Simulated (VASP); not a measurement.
# How k-mesh and PAW data sets change a VASP run on Titanium

A convergence test on Titanium: the k-mesh and PAW data sets. The series runs use LDA. The k-mesh tried: 3 3 3; 4 4 4; 5 5 5; 7 7 7; 8 8 8; 11 11 11; 14 14 14; 17 17 17. The PAW data sets tried: minimal 64: Ti; recommended 64: Ti_sv; recommended 54: Ti_sv; materialsproject 64: Ti_pv; gw 64: Ti_sv_GW. This is not the structure that Ti takes at ambient conditions. The start is a cell from a database of measured crystal structures.

Program: VASP 6.6.1. Level of theory: LDA; plane waves and PAW (Ti_sv), in the first sound run; inputs show where later runs differ. Results are calculated unless marked as measured.

**1. The starting structure**

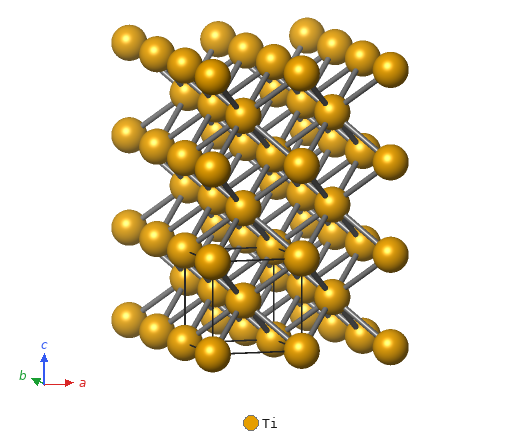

Start, viewed slightly off an axis; titanium orange. 2×3×3 cells are drawn. This picture shows the conventional cell, with its axes. Some periodic images of atoms are drawn too.

**2. K-mesh: 3 3 3**

The sum over the zone converges with the mesh, fast for insulators and slowly for metals. LDA, the lowest rung, knows the local density alone.

INCAR reads:

```
SYSTEM = Ti
PREC = Accurate
ENCUT = 400
EDIFF = 1E-06
NELM = 100
ISMEAR = -1
SIGMA = 0.05
LREAL = .FALSE.
ALGO = Normal
GGA = CA
NBANDS = 12
LASPH = .TRUE.
LORBIT = 11
LWAVE = .FALSE.
LCHARG = .FALSE.
KPAR = 2
ISIF = 2
```

POSCAR reads:

```
Ti
1.0
   -1.6410000000      1.6410000000      1.6410000000
    1.6410000000     -1.6410000000      1.6410000000
    1.6410000000      1.6410000000     -1.6410000000
Ti
1
Direct
    0.0000000000      0.0000000000      0.0000000000
```

KPOINTS reads:

```
Automatic mesh
0
Gamma
3 3 3
0 0 0
```

The projector-augmented-wave data sets are Ti_sv (PBE family, release 64).

Command:

```
$ mpirun -np 2 vasp_std
```

Output:

```text
[banner, memory and clock lines left out]
running    2 mpi-ranks, on    1 nodes
 distrk:  each k-point on    1 cores,    2 groups
 distr:  one band on    1 cores,    1 groups

 POSCAR found type information on POSCAR Ti
 POSCAR found :  1 types and       1 ions
|                                                                             |
|               ----> ADVICE to this user running VASP <----                  |
|                                                                             |
|     You enforced a specific xc type in the INCAR file but a different       |
|     [... a line on the potential file left out ...]
|     I HOPE YOU KNOW WHAT YOU ARE DOING!                                     |
|                                                                             |

 LDA part: xc-table for (Slater(with rela. corr.)+CA(PZ))
 , standard interpolation
 POSCAR, INCAR and KPOINTS ok, starting setup
 FFT: planning ... GRIDC
 FFT: planning ... GRID_SOFT
 FFT: planning ... GRID
 WAVECAR not read
 entering main loop
       N       E                     dE             d eps       ncg     rms          rms(c)
DAV:   1     0.795079342754E+02    0.79508E+02   -0.55113E+03    96   0.108E+03
DAV:   2    -0.576300500381E+01   -0.85271E+02   -0.82890E+02   100   0.277E+02
DAV:   3    -0.957846517082E+01   -0.38155E+01   -0.37848E+01   128   0.583E+01
DAV:   4    -0.965562672722E+01   -0.77162E-01   -0.77155E-01   100   0.781E+00
DAV:   5    -0.965770916868E+01   -0.20824E-02   -0.20824E-02   116   0.120E+00    0.869E+00
DAV:   6    -0.846185389713E+01    0.11959E+01   -0.36922E+00   100   0.236E+01    0.187E+00
DAV:   7    -0.844999588513E+01    0.11858E-01   -0.86677E-02   108   0.264E+00    0.112E+00
DAV:   8    -0.845196844014E+01   -0.19726E-02   -0.28287E-02   108   0.209E+00    0.493E-02
DAV:   9    -0.845196950519E+01   -0.10650E-05   -0.55475E-04   112   0.247E-01    0.458E-02
DAV:  10    -0.845202409203E+01   -0.54587E-04   -0.14071E-04   116   0.932E-02    0.790E-03
DAV:  11    -0.845201943120E+01    0.46608E-05   -0.15992E-05   100   0.407E-02    0.626E-03
DAV:  12    -0.845201888827E+01    0.54294E-06   -0.78649E-07    80   0.771E-03
   1 F= -.84520189E+01 E0= -.84366897E+01  d E =-.306583E-01
```

It took 1.2 s on 2 MPI ranks of Intel Xeon 6975P-C (Granite Rapids), shared host; peak memory 0.2 GiB; 1.3 s of CPU time.

Lines that name or quote the potential files are left out of all logs, and their timing lines are given in words.

From OUTCAR (step 2):

```text
ion  position               nearest neighbor table
   1  0.000  0.000  0.000-

  LATTYP: Found a body centered cubic cell.
 ALAT       =     3.2820000000

 Subroutine GETGRP returns: Found 48 space group operations
 (whereof 48 operations were pure point group operations)

The static configuration has the point symmetry O_h .

 Found      4 irreducible k-points:

   k-points           NKPTS =      4   k-points in BZ     NKDIM =      4   number of bands    NBANDS=     12

   dimension x,y,z NGX =    20 NGY =   20 NGZ =   20
   dimension x,y,z NGXF=    40 NGYF=   40 NGZF=   40

   ENCUT  =  400.0 eV  29.40 Ry    5.42 a.u.   4.64  4.64  4.64*2*pi/ulx,y,z

   NELECT =      12.0000    total number of electrons

 k-points in reciprocal lattice and weights: Automatic mesh
   0.00000000  0.00000000  0.00000000       0.037
   0.33333333  0.00000000  0.00000000       0.444
   0.33333333  0.33333333  0.00000000       0.296
  -0.33333333  0.33333333  0.33333333       0.222

 average (electrostatic) potential at core
       1 -72.2658

 E-fermi :   7.4488

 k-point     1 :       0.0000    0.0000    0.0000
  band No.  band energies     occupation
      1     -48.2895      2.00000
      2     -24.5369      2.00000
      3     -24.5369      2.00000
      4     -24.5369      2.00000
      5       1.8130      2.00000
      6       8.5046      0.00000
      7       8.5046      0.00000
      8       8.5046      0.00000
      9      10.2416      0.00000
     10      10.2416      0.00000
    ...

 k-point     2 :       0.3333    0.0000    0.0000
  band No.  band energies     occupation
    ...
      2     -25.0334      2.00000
      3     -24.6932      2.00000
      4     -24.5399      2.00000
      5       4.5934      2.00000
      6       7.4654      0.83558
      7       7.9296      0.00013
      8      10.0956      0.00000
      9      10.4325      0.00000
     10      10.7251      0.00000
     11      18.9438      0.00000
    ...

 k-point     3 :       0.3333    0.3333    0.0000
  band No.  band energies     occupation
    ...
      3     -24.9869      2.00000
      4     -24.6183      2.00000
      5       6.6414      2.00000
      6       7.0977      1.99822
      7       7.0977      1.99822
      8      10.4576      0.00000
      9      10.4576      0.00000
     10      15.3928      0.00000
     11      15.3928      0.00000
     12      16.5681      0.00000

  Total       -1.2705478     -1.2705478     -1.2705478      0.0000000      0.0000000      0.0000000
  in kB     -115.1637692   -115.1637692   -115.1637692      0.0000000      0.0000000      0.0000000
  external PRESSURE =    -115.1637692 kB  Pullay stress =       0.0000000 kB

  energy-cutoff  :      400.00
  volume of cell :       17.68
      direct lattice vectors                 reciprocal lattice vectors
    -1.641000000  1.641000000  1.641000000     0.000000000  0.304692261  0.304692261
     1.641000000 -1.641000000  1.641000000     0.304692261  0.000000000  0.304692261
     1.641000000  1.641000000 -1.641000000     0.304692261  0.304692261  0.000000000

 POSITION                                       TOTAL-FORCE (eV/Angst)
 -----------------------------------------------------------------------------------
      0.00000      0.00000      0.00000        -0.000000      0.000000      0.000000
 -----------------------------------------------------------------------------------
    total drift:                                0.000000     -0.000000     -0.000000

  FREE ENERGIE OF THE ION-ELECTRON SYSTEM (eV)
  ---------------------------------------------------
  free  energy   TOTEN  =        -8.4520188883 eV

  energy  without entropy=       -8.4213605416  energy(sigma->0) =       -8.43668971

 total charge
# of ion       s       p       d       tot
------------------------------------------
    1        2.234   6.111   1.925  10.270

[... 1 further part left out ...]
```

The PAW data sets were made with PBE, though LDA sets exist; this is a small mismatch.

This step gave:

```
SCF cycles              : 12
electrons               : 12
bands                   : 12
irreducible k-points    : 4
symmetry operations     : 48
free energy (TOTEN)     : -8.452 eV
energy at zero smearing : -8.437 eV
Fermi energy            : 7.449 eV
pressure                : -11.52 GPa
metallic                : yes
```

The series starts at -8.4367 eV an atom and -11.52 GPa, after 12 cycles in 1.2 s.

**3. K-mesh: 4 4 4**

INCAR is that of step 2.

POSCAR is that of step 2.

KPOINTS reads:

```
Automatic mesh
0
Gamma
4 4 4
0 0 0
```

Command:

```
$ mpirun -np 2 vasp_std
```

Output:

```text
[banner, memory and clock lines left out]
running    2 mpi-ranks, on    1 nodes
[...]
[... a notice as in an earlier step ...]

 LDA part: xc-table for (Slater(with rela. corr.)+CA(PZ))
 , standard interpolation
 POSCAR, INCAR and KPOINTS ok, starting setup
[...]
entering main loop
       N       E                     dE             d eps       ncg     rms          rms(c)
DAV:   1     0.734609964432E+02    0.73461E+02   -0.58235E+03   192   0.103E+03
DAV:   2    -0.594842141226E+01   -0.79409E+02   -0.77166E+02   196   0.264E+02
DAV:   3    -0.957933143058E+01   -0.36309E+01   -0.35966E+01   236   0.599E+01
DAV:   4    -0.967057709774E+01   -0.91246E-01   -0.91132E-01   240   0.881E+00
[...]
DAV:  10    -0.848294220467E+01   -0.52968E-04   -0.16611E-04   228   0.144E-01    0.256E-02
DAV:  11    -0.848293772039E+01    0.44843E-05   -0.29189E-05   208   0.526E-02    0.449E-03
DAV:  12    -0.848293819651E+01   -0.47613E-06   -0.18318E-06   196   0.160E-02
   1 F= -.84829382E+01 E0= -.84672124E+01  d E =-.314516E-01
```

Run time: 1.2 s. Hardware: 2 MPI ranks; peak memory 0.2 GiB; 1.4 s of CPU time.

Parts of OUTCAR (step 3):

```text
  Total       -1.1288918     -1.1288918     -1.1288918     -0.0000000     -0.0000000     -0.0000000
  in kB     -102.3239219   -102.3239219   -102.3239219     -0.0000000     -0.0000000     -0.0000000
  external PRESSURE =    -102.3239219 kB  Pullay stress =       0.0000000 kB

 POSITION                                       TOTAL-FORCE (eV/Angst)
 -----------------------------------------------------------------------------------
      0.00000      0.00000      0.00000         0.000000     -0.000000      0.000000
 -----------------------------------------------------------------------------------
    total drift:                                0.000000     -0.000000      0.000000

  FREE ENERGIE OF THE ION-ELECTRON SYSTEM (eV)
  ---------------------------------------------------
  free  energy   TOTEN  =        -8.4829381965 eV

  energy  without entropy=       -8.4514865587  energy(sigma->0) =       -8.46721238

[... 1 part as in an earlier step ...]

[... 2 further parts left out ...]
[key lines of the parts left out:]
E-fermi :   7.5476
```

Against the run before the energy moves by -30.52 meV an atom and the pressure by +1.28 GPa, after 12 cycles in 1.2 s.

**4. K-mesh: 5 5 5**

INCAR is that of step 3.

POSCAR is that of step 3.

KPOINTS reads:

```
Automatic mesh
0
Gamma
5 5 5
0 0 0
```

Command:

```
$ mpirun -np 2 vasp_std
```

Output:

```text
[... set-up lines as in an earlier step ...]
 entering main loop
       N       E                     dE             d eps       ncg     rms          rms(c)
DAV:   1     0.751490251991E+02    0.75149E+02   -0.55156E+03   240   0.981E+02
DAV:   2    -0.631426358042E+01   -0.81463E+02   -0.79314E+02   240   0.261E+02
DAV:   3    -0.957081129844E+01   -0.32565E+01   -0.32229E+01   316   0.566E+01
DAV:   4    -0.966255823401E+01   -0.91747E-01   -0.91653E-01   276   0.813E+00
[...]
DAV:  10    -0.845415859329E+01    0.76131E-05   -0.29107E-04   260   0.213E-01    0.234E-02
DAV:  11    -0.845415700607E+01    0.15872E-05   -0.36512E-05   260   0.905E-02    0.617E-03
DAV:  12    -0.845415621780E+01    0.78827E-06   -0.15050E-06   268   0.106E-02
   1 F= -.84541562E+01 E0= -.84436920E+01  d E =-.209283E-01
```

Run time: 1.4 s. Hardware: 2 MPI ranks; peak memory 0.2 GiB.

OUTCAR, selected parts (step 4):

```text
  Total       -1.4182486     -1.4182486     -1.4182486     -0.0000000     -0.0000000      0.0000000
  in kB     -128.5515183   -128.5515183   -128.5515183     -0.0000000     -0.0000000      0.0000000
  external PRESSURE =    -128.5515183 kB  Pullay stress =       0.0000000 kB

 POSITION                                       TOTAL-FORCE (eV/Angst)
 -----------------------------------------------------------------------------------
      0.00000      0.00000      0.00000        -0.000000     -0.000000     -0.000000
 -----------------------------------------------------------------------------------
    total drift:                                0.000000      0.000000      0.000000

  FREE ENERGIE OF THE ION-ELECTRON SYSTEM (eV)
  ---------------------------------------------------
  free  energy   TOTEN  =        -8.4541562178 eV

  energy  without entropy=       -8.4332278747  energy(sigma->0) =       -8.44369205

[... 1 part as in an earlier step ...]

[... 2 further parts left out ...]
[key lines of the parts left out:]
E-fermi :   7.6436
```

Against the run before the energy moves by +23.52 meV an atom and the pressure by -2.62 GPa, after 12 cycles in 1.4 s.

**5. K-mesh: 7 7 7**

INCAR is that of step 4.

POSCAR is that of step 4.

KPOINTS reads:

```
Automatic mesh
0
Gamma
7 7 7
0 0 0
```

Command:

```
$ mpirun -np 2 vasp_std
```

Output:

```text
[... set-up lines as in an earlier step ...]
 entering main loop
       N       E                     dE             d eps       ncg     rms          rms(c)
DAV:   1     0.757073385972E+02    0.75707E+02   -0.55223E+03   484   0.102E+03
DAV:   2    -0.611164285217E+01   -0.81819E+02   -0.79650E+02   484   0.275E+02
DAV:   3    -0.958339048507E+01   -0.34717E+01   -0.34465E+01   620   0.596E+01
DAV:   4    -0.966354881014E+01   -0.80158E-01   -0.80119E-01   548   0.779E+00
[...]
DAV:  11    -0.842047869895E+01   -0.40777E-05   -0.37759E-05   528   0.864E-02    0.109E-02
DAV:  12    -0.842047750927E+01    0.11897E-05   -0.30180E-06   544   0.198E-02    0.833E-04
DAV:  13    -0.842047755652E+01   -0.47253E-07   -0.76658E-08   272   0.313E-03
   1 F= -.84204776E+01 E0= -.84103849E+01  d E =-.201853E-01
```

The job ended after 1.8 s (2 MPI ranks; peak memory 0.2 GiB; 2.1 s of CPU time).

OUTCAR, selected parts (step 5):

```text
  Total       -1.1383740     -1.1383740     -1.1383740      0.0000000      0.0000000      0.0000000
  in kB     -103.1833956   -103.1833956   -103.1833956      0.0000000      0.0000000      0.0000000
  external PRESSURE =    -103.1833956 kB  Pullay stress =       0.0000000 kB

 POSITION                                       TOTAL-FORCE (eV/Angst)
 -----------------------------------------------------------------------------------
      0.00000      0.00000      0.00000        -0.000000      0.000000      0.000000
 -----------------------------------------------------------------------------------
    total drift:                                0.000000     -0.000000      0.000000

  FREE ENERGIE OF THE ION-ELECTRON SYSTEM (eV)
  ---------------------------------------------------
  free  energy   TOTEN  =        -8.4204775565 eV

  energy  without entropy=       -8.4002922962  energy(sigma->0) =       -8.41038493

[... 1 part as in an earlier step ...]

[... 2 further parts left out ...]
[key lines of the parts left out:]
E-fermi :   7.5936
```

Against the run before the energy moves by +33.31 meV an atom and the pressure by +2.54 GPa, after 13 cycles in 1.8 s.

**6. K-mesh: 8 8 8**

INCAR is that of step 5.

POSCAR is that of step 5.

KPOINTS reads:

```
Automatic mesh
0
Gamma
8 8 8
0 0 0
```

Command:

```
$ mpirun -np 2 vasp_std
```

Output:

```text
[... set-up lines as in an earlier step ...]
 entering main loop
       N       E                     dE             d eps       ncg     rms          rms(c)
DAV:   1     0.777833531903E+02    0.77783E+02   -0.56588E+03   700   0.102E+03
DAV:   2    -0.632644800184E+01   -0.84110E+02   -0.81918E+02   704   0.272E+02
DAV:   3    -0.958528375607E+01   -0.32588E+01   -0.32249E+01   880   0.578E+01
DAV:   4    -0.965282888048E+01   -0.67545E-01   -0.67446E-01   840   0.761E+00
[...]
DAV:  10    -0.843132376621E+01   -0.22577E-04   -0.15493E-04   796   0.987E-02    0.831E-03
DAV:  11    -0.843132293134E+01    0.83487E-06   -0.15684E-05   796   0.441E-02    0.838E-03
DAV:  12    -0.843132242710E+01    0.50424E-06   -0.14104E-06   700   0.122E-02
   1 F= -.84313224E+01 E0= -.84217547E+01  d E =-.191354E-01
```

It took 2.2 s on 2 MPI ranks; peak memory 0.21 GiB.

From OUTCAR (step 6):

```text
  Total       -1.2535863     -1.2535863     -1.2535863      0.0000000      0.0000000      0.0000000
  in kB     -113.6263559   -113.6263559   -113.6263559      0.0000000      0.0000000      0.0000000
  external PRESSURE =    -113.6263559 kB  Pullay stress =       0.0000000 kB

 POSITION                                       TOTAL-FORCE (eV/Angst)
 -----------------------------------------------------------------------------------
      0.00000      0.00000      0.00000        -0.000000      0.000000     -0.000000
 -----------------------------------------------------------------------------------
    total drift:                                0.000000     -0.000000      0.000000

  FREE ENERGIE OF THE ION-ELECTRON SYSTEM (eV)
  ---------------------------------------------------
  free  energy   TOTEN  =        -8.4313224271 eV

  energy  without entropy=       -8.4121869916  energy(sigma->0) =       -8.42175471

[... 1 part as in an earlier step ...]

[... 2 further parts left out ...]
[key lines of the parts left out:]
E-fermi :   7.5921
```

Against the run before the energy moves by -11.37 meV an atom and the pressure by -1.04 GPa, after 12 cycles in 2.2 s.

**7. K-mesh: 11 11 11**

INCAR is that of step 6.

POSCAR is that of step 6.

KPOINTS reads:

```
Automatic mesh
0
Gamma
11 11 11
0 0 0
```

Command:

```
$ mpirun -np 2 vasp_std
```

Output:

```text
[... set-up lines as in an earlier step ...]
 entering main loop
       N       E                     dE             d eps       ncg     rms          rms(c)
DAV:   1     0.757410318171E+02    0.75741E+02   -0.56446E+03  1356   0.101E+03
DAV:   2    -0.613928059375E+01   -0.81880E+02   -0.79905E+02  1392   0.271E+02
DAV:   3    -0.958561484327E+01   -0.34463E+01   -0.34114E+01  1724   0.590E+01
DAV:   4    -0.965375034821E+01   -0.68136E-01   -0.68057E-01  1572   0.747E+00
[...]
DAV:  10    -0.842851415372E+01   -0.10081E-04   -0.18963E-04  1436   0.140E-01    0.137E-02
DAV:  11    -0.842851321199E+01    0.94173E-06   -0.23472E-05  1468   0.718E-02    0.840E-03
DAV:  12    -0.842851256990E+01    0.64209E-06   -0.20605E-06  1492   0.165E-02
   1 F= -.84285126E+01 E0= -.84178232E+01  d E =-.213786E-01
```

It took 2.8 s on 2 MPI ranks; peak memory 0.21 GiB.

From OUTCAR (step 7):

```text
  Total       -1.2634445     -1.2634445     -1.2634445     -0.0000000      0.0000000     -0.0000000
  in kB     -114.5199177   -114.5199177   -114.5199177     -0.0000000      0.0000000     -0.0000000
  external PRESSURE =    -114.5199177 kB  Pullay stress =       0.0000000 kB

 POSITION                                       TOTAL-FORCE (eV/Angst)
 -----------------------------------------------------------------------------------
      0.00000      0.00000      0.00000         0.000000      0.000000     -0.000000
 -----------------------------------------------------------------------------------
    total drift:                                0.000000     -0.000000      0.000000

  FREE ENERGIE OF THE ION-ELECTRON SYSTEM (eV)
  ---------------------------------------------------
  free  energy   TOTEN  =        -8.4285125699 eV

  energy  without entropy=       -8.4071339225  energy(sigma->0) =       -8.41782325

[... 1 part as in an earlier step ...]

[... 2 further parts left out ...]
[key lines of the parts left out:]
E-fermi :   7.5879
```

Against the run before the energy moves by +3.93 meV an atom and the pressure by -0.09 GPa, after 12 cycles in 2.8 s.

(Continued in part 2 of 2.)

[Lines on the potential files, build, host, timing and source positions are cut from VASP's logs without a mark.]

[Logs are printed without paths, hosts, clocks, repeated set-up lines and the standing remarks that a program may print on its own settings, such as how far it seeks lower states.]

[Hosts, paths, dates, database ids (printed as entryN), source tags and the programs' standing remarks are cut or masked in the printed files.]

[A measured line is paired with the nearest computed mode of its activity, which favours agreement.]

[In band tables of VASP the shares of atoms and orbitals are scaled to a sum of 1 inside the atoms' spheres.]
